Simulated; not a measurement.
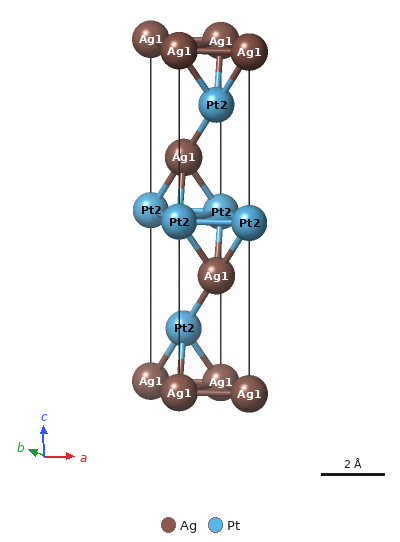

Fig. 1: The input geometry (ball-and-stick view of the cell 3 times as large as that of the calculation, set on its symmetry axes, seen slightly off an axis; atoms are numbered from 1 in the order of the input). An atom can appear more than once, as a periodic image.

## Single-point calculation, with input and output: AgPt

System: AgPt (R-3m, 2 atoms in the cell).
Method: DFT, PBEsol, all-electron PAW with datasets made for the crystal, scalar-relativistic.

It belongs to a series of runs on one base structure; here: volume scaled by 0.5, crystal datasets.

**The input**
```yaml
crystal:
  lattice:
    - [1.1216732876, 0.6475983746, 3.6848655236]
    - [-1.1216732876, 0.6475983746, 3.6848655236]
    - [0.0, -1.2951967491, 3.6848655236]
  atoms:
    - { symbol: Ag, position: [0.0, 0.0, 0.0] }
    - { symbol: Pt, position: [0.5, 0.5, 0.5] }
kpoints:
  mp_grid: { grid: [15, 15, 15] }
scf:
  occupations: { method: fermi_dirac, width: 0.05 }
hamiltonian:
  xc: pbesol
  pseudopotentials: { kind: all_electron, datasets: crystal }
output:
  forces: true
  stress: true
  eigenvalues: true
  efg: { contact_densities: true }
```

Run on 1 thread of INTEL XEON PLATINUM @ 2.30GHz (Emerald Rapids), 24 GiB of memory available, shared host.

Command:
```bash
dft run input.yaml --threads 1 --pin off --max-ram 2048MiB --backend cpu --events-out ev --progress --plain --runs-dir out
```

**The program's output**
```
basis.fft_grid_basis auto: the FFT boxes are laid along the combinations [[1, 0, -1], [0, 1, -1], [0, 0, 1]] of the cell's own vectors, 2.243, 2.243 and 3.906 Å long. The dense box has 16×16×30 points. Along the cell's own vectors, as sized, it would have 30×30×30, 3.52 times as many. Of the 12 symmetry operations that the crystal satisfies within crystal.symmetry.tolerance (time reversal apart; of a slab, those that keep its plane) the dense box along the cell's own vectors carries 12, and the one as laid loses 8 of those. basis.fft_grid_basis: typed keeps the cell's own vectors: state it where this run's energies or levels are differenced outside the engine with another run's, or held beside a run that keeps those vectors.
hamiltonian.pseudopotentials.datasets: crystal makes datasets for this crystal and solves the spheres of its atoms anew in each pass: cutoff 460.0 eV, the density's 1840.0 eV; recipe 235b9950b1cd.33, for an error of 0.50 meV an atom under PBE, 1.0 meV for the cell; an energy difference from a run of another recipe may be off by several times the error for the cell, under r2SCAN by more, where some 0.1 meV an atom stays at smaller errors; Ag in spheres of 1.117 Å, 19 of its electrons in bands; Pt in spheres of 1.117 Å, 18 of its electrons in bands, 14 on its site; only band paths and densities of states list, in semicore columns, the levels of the semicore shells that are solved separately: 4f of Pt
Ag, Pt: output.efg is read without spin–orbit coupling, which moves field gradients at and beside such atoms by some per cent and up to a factor of two; PAW files take it under magnetization.noncollinear and magnetization.spin_orbit
Engine: dft, x86_64-unknown-linux-gnu
Pseudopotentials: kind: all_electron
Pseudopotential: Ag, paw, valence charge 19, recommended cutoff 460 eV (normal), crystal/all_electron/pbesol/scalar/gaussian/Ag, Koelling and Harmon's equation, gaussian nucleus
Pseudopotential: Pt, paw, valence charge 32, recommended cutoff 460 eV (normal), crystal/all_electron/pbesol/scalar/gaussian/Pt, Koelling and Harmon's equation, gaussian nucleus
Functional definition: PBEsol
  exchange = pbesol_x
  correlation = pbesol_c
Error: memory limit exceeded: the `scf loop` phase needs 2.40 GiB against the run's memory maximum of 2.00 GiB; largest carriers: site augmentations 1.91 GiB, unmodelled-tail allowance 0.28 GiB, ion tables 0.14 GiB, wavefunctions 0.04 GiB, density mixer 0.02 GiB; this run sums exchange and correlation above basis.xc_grid: 1 (its plan line states the level, which a resume's fixed deck keeps): xc box scratch, where this phase holds it, is freed by typing basis.xc_grid: 1 where that is served, the dense box, on which forces and the stress change with where the atoms sit on the grid; above 1 it holds sets of fields, each of the dense FFT grid's size, one where xc_sum_sets_ram_shed is told, and more where that grid is small for the threads, which a lower --threads can ease, or where more sets divide its points along the first axis more evenly among the threads; basis.xc_grid: 2 can take less where it holds more than four sets; beside a kernel that the sum folds it holds no such fields, which stand under nonlocal-correlation fold; on files that bring a core charge a lower level frees more under converged xc re-evaluation or converged xc re-evaluation excess, where this phase holds it, and far more under ion tables or, behind the SCF, source scf tables, which hold that charge on the exchange–correlation grid, the cube of the level in points for each point of the dense grid (where the key is left out runs that use forces, runs that use the stress, dielectric runs by a finite field, finite-displacement phonons, runs of phonons.displacement_patterns under a GGA or a meta-GGA, phonons by method: dfpt, dielectric runs by the response, runs on support functions, runs on PAW files under a meta-GGA or a hybrid on one, runs at kind: all_electron or under a hybrid on a GGA, runs under a text's formulas of a gradient, and runs on PAW files that evaluate rPW86 or Becke's exchange or LYP's correlation can take a finer level, which can go by the root key accuracy; a number is taken as typed; a frozen pass over a finer state takes that state's level too); a lower level also moves a phonon response's frequencies, a U that a linear-response series measures and a field's Born charges, by the response (dielectric, § Limitations, in the input reference) or by a finite field; with basis.ecutrho_ratio left out a phonons.method: dfpt run under a GGA can take a denser grid at level 1, and more memory; under checkpoint.post_process_only, output.atomic_orbital_hamiltonian's pass stands at its saved state's level: that level is lowered only in the run that saves the state, and a lower --threads takes less chiefly on a dense grid that is small for the threads; wavefunction blocks cannot be spilled: a run that solves its atoms' spheres anew in each pass reads every wavefunction block at once
with nothing else changed it takes a maximum of at least 2.41 GiB, with nothing to spare, and 2.65 GiB leaves up to a tenth: --max-ram 2.65GiB where that set the maximum, else more of the term that did, and with no share typed, where 2.65 GiB is over 0.88 of the host's memory or its container's limit, a share of 0.88 or more that holds the maximum too (--max-ram-frac F), where one does; The budget is ten elevenths of this run's memory maximum, which was set by `override`, `--max-ram`. Only more of that lifts it, as far as the next of its terms, where there is one: `probe`, the memory found free on the host or within its container's limit (plus what this process already holds); `hard-limit-fraction`, `--max-ram-frac`'s share of the host's memory or its container's limit, at most the whole. Or run on fewer --threads (every phase holds memory for each worker), or reduce the deck (k-points, bands, cutoff, basis.xc_grid; a resume cannot: its deck is fixed); --dry-run prints the memory plan (there is none under scf.eigensolver.kind: dense, nor of a phonons: deck that is refused for the q-mesh of its integrals; under relax.cell it leaves out what runs after the relaxation; the manual's page Python interface lists what else it leaves out, under The engine at run.memory_plan())
```

**Outcome**

```json
{"quantity": "outcome", "value": "refused by the program"}
{"quantity": "space group (tolerance 0.01 Å)", "value": "R-3m (166)"}
```

**What went wrong**

The program refused the input: “memory limit exceeded: the `scf loop` phase needs 2.40 GiB against the run's memory maximum of 2.00 GiB; largest carriers: site augmentations 1.91 GiB, unmodelled-tail allowance 0.28 GiB, ion tables 0.14 GiB, wavefunctions 0.04 GiB, density mixer 0.02 GiB …”

Cost: the run behind this (2 atoms in its input) lasted 0.84 s of wall time on one thread of Intel Xeon Platinum 8581C (Emerald Rapids). The machine was shared, and the program was a development build.
